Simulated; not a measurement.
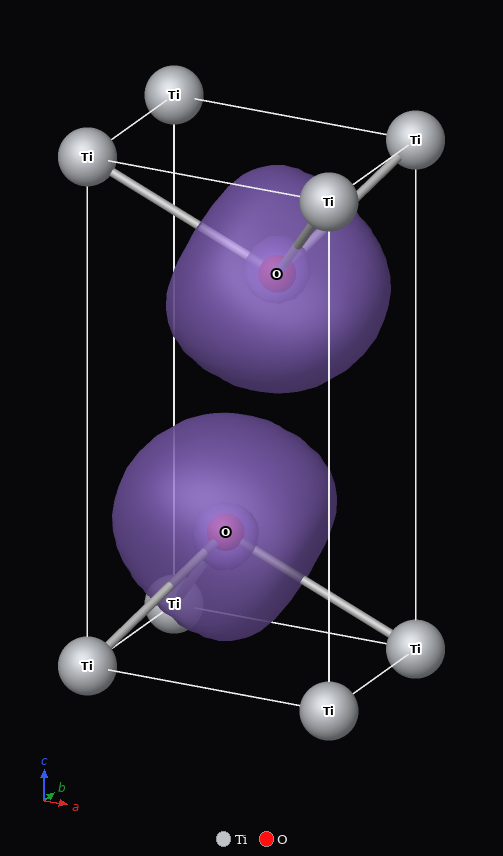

Figure. TiO2. Isosurface of the ELF at 0.6 (purple), seen slightly off an axis. Core shells and regions of very low density are left out. Sticks mark near contacts.

Space group P-3m1; a cell that goes back to a database of computed crystals (as listed there, or changed since), not necessarily the ambient phase; started from the ZrS2-164 prototype, which need not be the ambient phase; computed without spin polarisation.

All numbers below come from DFT, r2SCAN+rVV10, plane waves, PAW.

Core electrons are frozen (PAW), and the valence fields are smoothed inside the atomic spheres.

```yaml
crystal:
  lattice:
    - [2.96820, 0.00000, 0.00000]
    - [-1.48410, 2.57053, 0.00000]
    - [0.00000, 0.00000, 4.52387]
  atoms:
    - { symbol: Ti, position: [0.00000, 0.00000, 0.00000] }
    - { symbol: O, position: [0.66667, 0.33333, 0.78861] }
    - { symbol: O, position: [0.33333, 0.66667, 0.21139] }
```

**Describe the localisation domains.**

The surface consists of two regions wrapped around O (the valence shell of each), counted in one cell of 3 atoms. Any copies at cell faces, edges or corners count once. Along the contacts the grid gives the following. Ti–O (1.96 Å): the ELF peaks at about 0.80 in the valence shell of O, 0.6 Å from its nucleus, and is about 0.20 at the midpoint (no shared electron pair shows on this line).

The r2SCAN+rVV10 relaxation behind this (3 atoms in its input) needed 29 s of wall time on 2 threads of Arm Neoverse V2, with a peak memory of 0.5 GiB. Command: `dft run input.yaml --threads 2 --pin off --max-ram 2211MiB --backend cpu --events-out ev --progress --plain --runs-dir out`. The host was shared with other jobs. The program was a development build.
